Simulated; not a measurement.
## Band-structure calculation of AlN

The run: band-structure calculation of AlN (F-43m, 2 atoms in the cell). Method and program: DFT, PBE, plane waves, PAW, no spin polarisation.

The structure was built on a prototype by a generator. The geometry comes from this level: r2SCAN (a point of a series of strains). Figures and captions count atoms from 1; the log counts them from 0 in places.

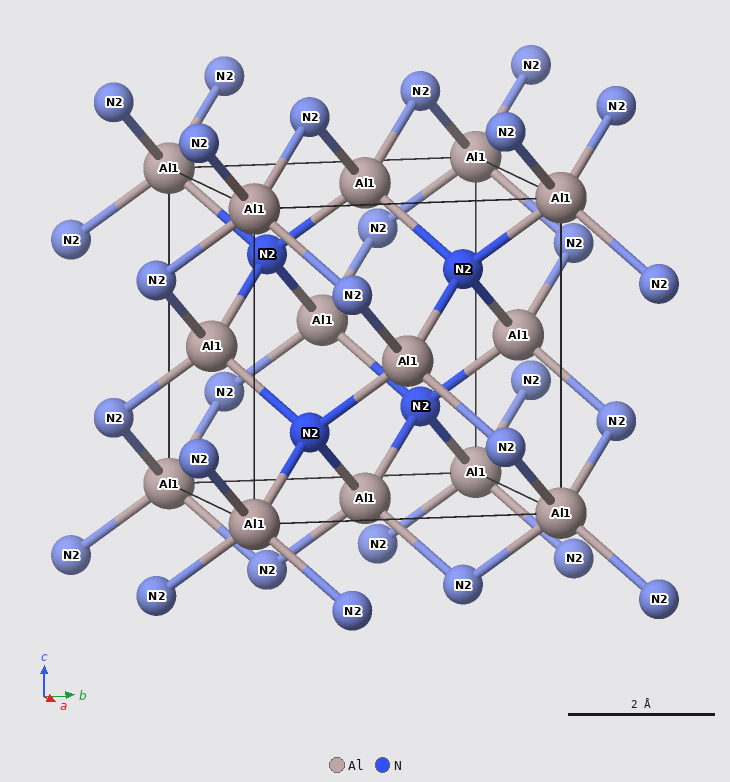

**Figure 1.** The structure as given in the input (ball-and-stick view of the cell 4 times as large as that of the calculation, set on its symmetry axes, seen slightly off an axis; neighbours outside the cell are drawn fainter; atoms are numbered from 1 in the order of the input).

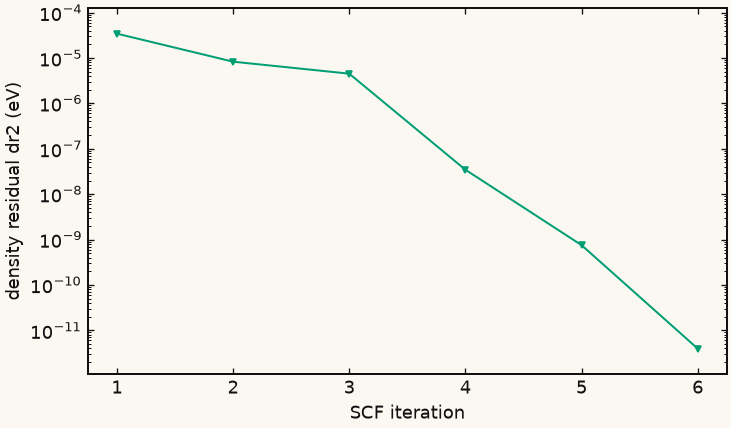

**Figure 2.** Convergence of the self-consistent field: density residual dr2 against the SCF iteration. The residual falls at every step.

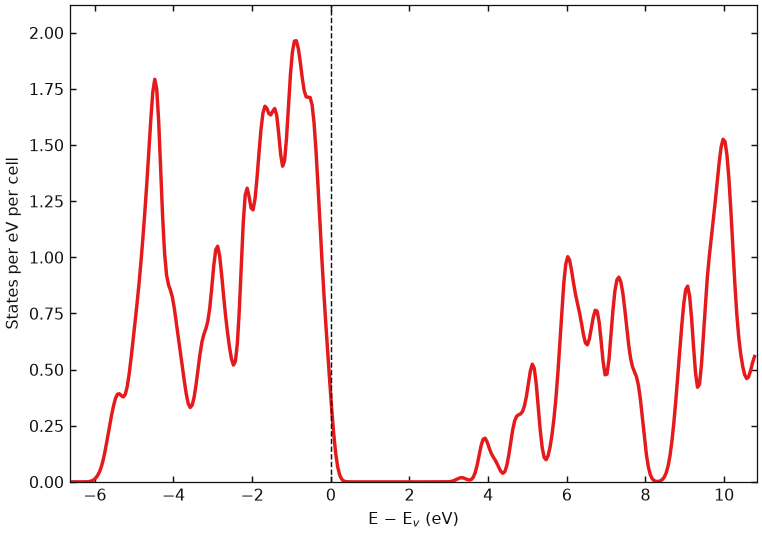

**Figure 3.** Density of states (the curve is built from the levels of the k mesh with Gaussians 0.3 eV wide, which also blur the band edges), with energies from the valence-band top. There is a gap of 3.33 eV on the k-point mesh. Small ripples come from the finite k-point mesh.

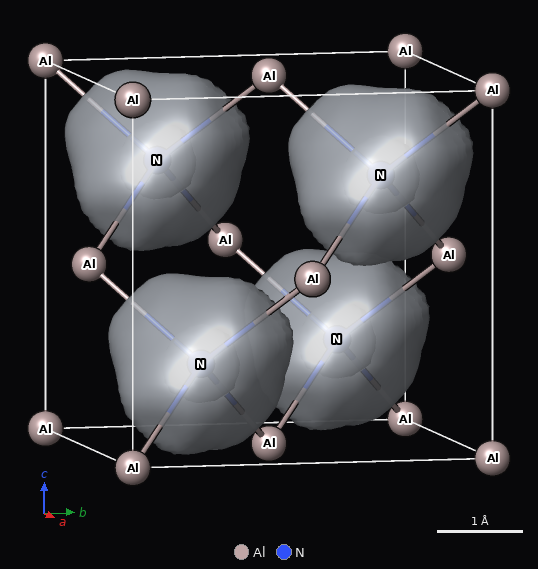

**Figure 4.** Isosurface of the ELF at 0.7 (grey), seen slightly off an axis. Only the valence region is drawn (cores and ρ < 0.01 e/Å³ removed). Sticks mark near contacts. The outline is the cell set on symmetry axes. Values along some short contacts: Al–N (1.89 Å): the ELF is about 0.85 at the midpoint. The plotted fields are those of the smooth pseudo-waves, so they aren't physical inside the PAW spheres.

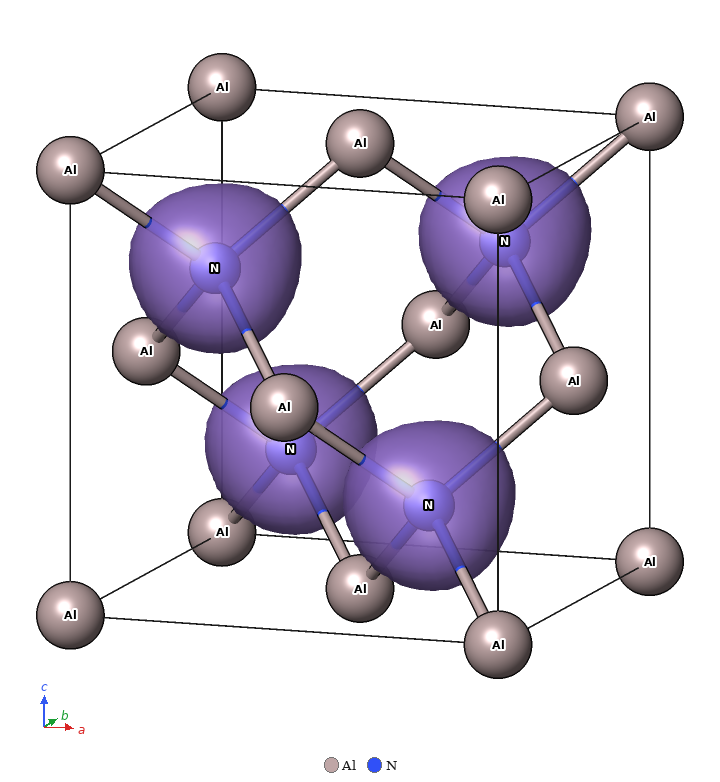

**Figure 5.** Isosurface of the valence pseudo-density at 0.8 e/Å³ (purple), seen slightly off an axis. Sticks mark near contacts. The outline is the cell set on symmetry axes. At this value the density breaks into separate islands; it holds about 50 % of the electrons treated as valence. It is pinched off along the Al–N (1.89 Å) contacts. On the grid the lowest density along these lines, outside the cores, is 0.56 e/Å³ (Al–N, 1.89 Å).

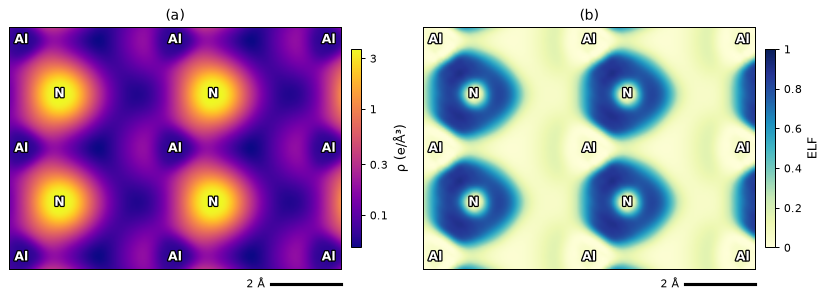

**Figure 6.** (a) valence electron density; (b) electron localisation function on the (011) plane of the conventional cell. Atoms in the plane: Al and N. Al–N (1.89 Å): ρ at the midpoint is about 0.68 e/Å³; the ELF is about 0.85 at the midpoint. Away from the nuclei the density in this plane falls to 0.05 e/Å³ at its lowest.

The input and output of the run follow.

### Input file
```yaml
crystal:
  lattice:
    - [0.0, 2.1848764128, 2.1848764128]
    - [2.1848764128, 0.0, 2.1848764128]
    - [2.1848764128, 2.1848764128, 0.0]
  atoms:
    - { symbol: Al, position: [0.0, 0.0, 0.0] }
    - { symbol: "N", position: [0.25, 0.25, 0.25] }
kpoints:
  mp_grid: { grid: [10, 10, 10] }
  band_path:
    path:
      - [0.0, 0.0, 0.0]
      - [-0.5, -0.5, 0.0]
      - [-0.375, -0.375, 0.25]
      - [-0.375, 0.0, 0.375]
      - [0.0, 0.0, 0.5]
      - [-0.5, -0.25, 0.25]
    npoints: 1
hamiltonian:
  xc: pbe
scf:
  occupations: { method: fermi_dirac, width: 0.02 }
  n_extra_bands: 4
output:
  forces: true
  stress: true
  eigenvalues: true
  write_density: true
  write_potential: true
  elf: true
  volumetric_format: npy
```

Launch command:
```bash
dft run input.yaml --threads 2 --pin off --max-ram 2211MiB --backend cpu --events-out ev --progress --plain --runs-dir out
```

### The program's output
```
scf.n_extra_bands = 4 over 4 filled bands (N_el = 8.0): the run solves 8 bands
Engine: dft, x86_64-unknown-linux-gnu
Pseudopotentials: kind: paw
Pseudopotential: Al, paw, valence charge 3, recommended cutoff 420 eV (normal), Al.paw
Pseudopotential: N, paw, valence charge 5, recommended cutoff 420 eV (normal), N.paw
Functional definition: PBE
  parameter kappa = 0.804
  parameter beta = 0.06672455060314922
  exchange = pbe_x(kappa = kappa, mu = beta*pi^2/3)
  correlation = pbe_c(beta = beta)
Crystal: 2 atoms, lattice volume = 20.860 Å³
Basis set: ecut = 420 eV, 411 PW (Γ), exchange–correlation on 48×48×48 points (8 copies of the dense FFT grid, shifted against one another)
Bands: 8, of which v1, the nominal top of the filled ones, is band 4 counted from 1 (3 counted from 0)
Symmetry: 24 space group operations
Space group: F-43m (ITA 216), of the structure as read, at distance tolerance 2.8e-5 Å
k-points: 47 of 1000 (time reversal used)
Non-local potential: Al, projectors of the file, l = 0: 2, l = 1: 2, l = 2: 1
Non-local potential: N, projectors of the file, l = 0: 2, l = 1: 2, l = 2: 1
PAW form: soft (Blöchl's): semilocal exchange-correlation on the pseudo side does not see the compensation charge
PAW one-centre angular grid: Al, 110 points (default); XC on 64 Gauss nodes
PAW one-centre angular grid: N, 110 points (default); XC on 64 Gauss nodes
Initial density: superposition of atomic densities (neutral atoms: chi_scale 0, normalization atom), corrected by the library's trained network
Initial wavefunctions: pseudopotential atomic-orbital guess
Functional: x = pbe(κ = 0.804, μ = 0.2195149727645171), c = pbe(β = 0.06672455060314922)
SCF iter   1: F=—  HF=-924.204063 eV  |F-HF|=—  |Δ(HF+E_count)|=         —  Δρ=7.22e-4  dr2=3.43e-5  ethr=1.77e-3  ⟨swp⟩=4.9  Hψ=2762  notcnv=0
preconditioner: auto → none  [insulator: Δε(μ)=3.327 eV  Ē_g=15.393 eV  σ=0.020 eV  W_gap=1.00  n_scr=0 (ndim 8)  ℏωp=23.0 eV  f_vac=0.000  D(μ)=0.00/eV (n_scr^D=0)  ε∞_Penn≈3.2]
SCF iter   2: F=—  HF=-924.204216 eV  |F-HF|=—  |Δ(HF+E_count)|=   1.53e-4  Δρ=3.45e-4  dr2=8.28e-6  ethr=4.29e-7  ⟨swp⟩=2.5  Hψ=966  notcnv=0
SCF iter   3: F=—  HF=-924.204252 eV  |F-HF|=—  |Δ(HF+E_count)|=   3.51e-5  Δρ=1.79e-4  dr2=4.51e-6  ethr=1.03e-7  ⟨swp⟩=2.0  Hψ=564  notcnv=0
iter 4 did not close the SCF: its close was put off for the readings that it lacked (scf_convergence_deferred on its scf_iter line)
SCF iter   4: F=-924.204253 eV  HF=-924.204252 eV  |F-HF|=1.23e-7  |Δ(HF+E_count)|=   9.15e-7  Δρ=2.30e-5  dr2=3.46e-8  ethr=5.64e-8  ⟨swp⟩=2.5  Hψ=544  notcnv=0
iter 5 did not close the SCF: its close was put off for the readings that it lacked (scf_convergence_deferred on its scf_iter line)
SCF iter   5: F=-924.204253 eV  HF=-924.204253 eV  |F-HF|=2.09e-9  |Δ(HF+E_count)|=   1.30e-7  Δρ=3.58e-6  dr2=7.56e-10  ethr=4.32e-10  ⟨swp⟩=2.0  Hψ=542  notcnv=0
SCF iter   6: F=-924.204253 eV  HF=-924.204253 eV  |F-HF|=3.18e-12  |Δ(HF+E_count)|=   2.31e-9  Δρ=2.03e-7  dr2=3.98e-12  ethr=9.45e-12  ⟨swp⟩=3.9  Hψ=1566  notcnv=0
SCF 1 converged in 6 iterations: F = -924.204253 eV  dr2 = 3.98e-12
  greatest PAW one-centre occupation: 0.788 electrons in one spin orbital (limit 2), on the N atom at site 1 (counted from 0), in its partial waves of l = 0
NSCF: frozen V_eff on 6 k-points
SCF converged after 6 iterations
Free energy (F): -924.204253 eV
Harris-Foulkes:  -924.204253 eV  (|F-HF|=3.18e-12)
Internal energy: -924.204253 eV  (E = F + TS)
E sigma→0 (E₀):  -924.204253 eV
Fermi energy:    8.631988 eV
--- Per-component energies (eV) ---
  E_band       = 15.303670
  E_kinetic    = 159.454968
  E_local      = -222.903658  (includes V_loc(G=0)·N_el)
  E_nonlocal   = 55.512783
  E_hartree    = 77.243964
  E_xc         = -101.837016
  E_vxc        = -107.959033  (∫ρ·V_xc dr)
  E_paw        = -595.191687  (= ΣΔE_a)
  E_vpaw       = -23.289425  (= ΣTr[D̂ρ^β])
  E_aug_tail   = 0.000098  (compensation charges beyond the density's cutoff)
  E_ewald      = -296.483705
  E_smearing   = -0.000000  (= −TS)
  E_closure    = 0.000000  (closes the sum)
  Σ components = -924.204253   (vs F -924.204253, Δ=0.00e0)
--- Forces (eV/Å), atoms counted from 1 ---
  atom   1  Al     0.00000000    -0.00000000    -0.00000000
  atom   2  N     -0.00000000     0.00000000    -0.00000000
  max |Σ_I F_I| component: 1.94e-16 eV/Å
--- Stress (GPa, compression-positive) ---
        4.608901       0.000000      -0.000000
        0.000000       4.608901       0.000000
       -0.000000       0.000000       4.608901
  P = ⅓ Tr σ = 4.6089 GPa (46.089 kbar)
--- Band table (eV; the first three rows and the last of 47) ---
  k-point 0: bands = ["-8.0027", "6.9580", "6.9580", "6.9580", "11.1335", "19.5276", "19.5276", "19.5276"]
  k-point 1: bands = ["-7.8567", "6.1477", "6.9068", "6.9068", "11.7962", "19.1379", "19.6598", "19.6598"]
  k-point 2: bands = ["-7.4414", "4.5467", "6.7790", "6.7790", "12.9242", "18.3325", "19.5814", "19.5814"]
  k-point 46: bands = ["-5.2797", "2.8945", "3.8735", "4.3479", "12.6763", "17.8103", "19.3260", "19.5770"]
```

### File bands.tsv
```
# k_distance	band_0	band_1	band_2	band_3	band_4	band_5	band_6	band_7
# fermi_ev = 8.631988
# lock_threshold_ev = 1e-6
# [0, 0, 0] at k_distance = 0.000000
# [-0.5, -0.5, 0] at k_distance = 1.437881
# [-0.375, -0.375, 0.25] at k_distance = 1.946249
# [-0.375, 0, 0.375] at k_distance = 2.826768
# [0, 0, 0.5] at k_distance = 3.707287
# [-0.5, -0.25, 0.25] at k_distance = 4.724022
# levels_relative_to = fermi_ev
# free_energy_ev = -924.204253
# largest_residual_norms_ev = 1.435e-4 1.814e-4 2.086e-4 2.430e-4 1.303e-3 8.297e-4 9.578e-4 9.532e-4
0.000000	-16.634683	-1.674007	-1.674007	-1.674007	2.501531	10.895633	10.895633	10.895633
1.437881	-13.961659	-6.564825	-3.439974	-3.439974	1.651223	6.942112	12.264220	14.028563
1.946249	-13.979660	-5.917694	-5.293169	-3.038046	3.491718	8.422077	11.386874	12.478359
2.826768	-13.979660	-5.917694	-5.293169	-3.038046	3.491718	8.422077	11.386874	12.478359
3.707287	-14.594575	-7.512085	-2.151392	-2.151392	5.698123	8.178792	9.466833	9.466833
4.724022	-13.906367	-5.444298	-5.098732	-4.355810	4.367211	9.734927	10.294303	10.486733
```

### File v_z.tsv
```
# z_ang	v_es[eV]	v_tot[eV]
# format = dft-planar-average/11
# xc	pbe
# density_cutoff_ev	1680
# datasets	Al=:simpson_from_first_knot:soft	N=:simpson_from_first_knot:soft
# lattice	0.000000000	2.184876413	2.184876413
# lattice	2.184876413	0.000000000	2.184876413
# lattice	2.184876413	2.184876413	0.000000000
# sites	2
# site	13	0.000000000	0.000000000	0.000000000
# site	7	1.092438206	1.092438206	1.092438206
0.000000	2.159079e0	-9.992907e0
0.128745	1.046080e0	-1.159712e1
0.257490	-3.290971e-1	-1.330719e1
0.386235	-1.691939e0	-1.480438e1
0.514980	-2.710296e0	-1.574496e1
0.643725	-3.060120e0	-1.586437e1
0.772470	-2.544419e0	-1.504887e1
0.901216	-1.171699e0	-1.336575e1
1.029961	8.430743e-1	-1.100972e1
1.158706	3.154287e0	-8.273985e0
1.287451	5.406272e0	-5.516681e0
1.416196	7.321735e0	-3.034562e0
1.544941	8.677302e0	-1.094588e0
1.673686	9.296294e0	3.537095e-2
1.802431	9.190686e0	3.376023e-1
1.931176	8.576075e0	3.372040e-2
2.059921	7.597127e0	-7.731875e-1
2.188666	6.400960e0	-1.912572e0
2.317411	5.239809e0	-3.116858e0
2.446156	4.316108e0	-4.344541e0
2.574902	3.708160e0	-5.588511e0
2.703647	3.348965e0	-6.718793e0
2.832392	3.130619e0	-7.684941e0
2.961137	2.835174e0	-8.690210e0
```

### Summary

```tsv
quantity	value
outcome	converged
space group (tolerance 0.01 Å)	F-43m (216)
electrons treated	8
free energy	−924.2043 eV
Fermi energy	8.632 eV
gap on the k-point mesh	3.33 eV
pressure	4.61 GPa
largest force (length of the vector)	under 0.001 eV/Å
hardware	2 threads of an x86-64 CPU, shared host
wall time	0.89 s (CPU time 1.4 s)
peak memory	0.4 GiB
```
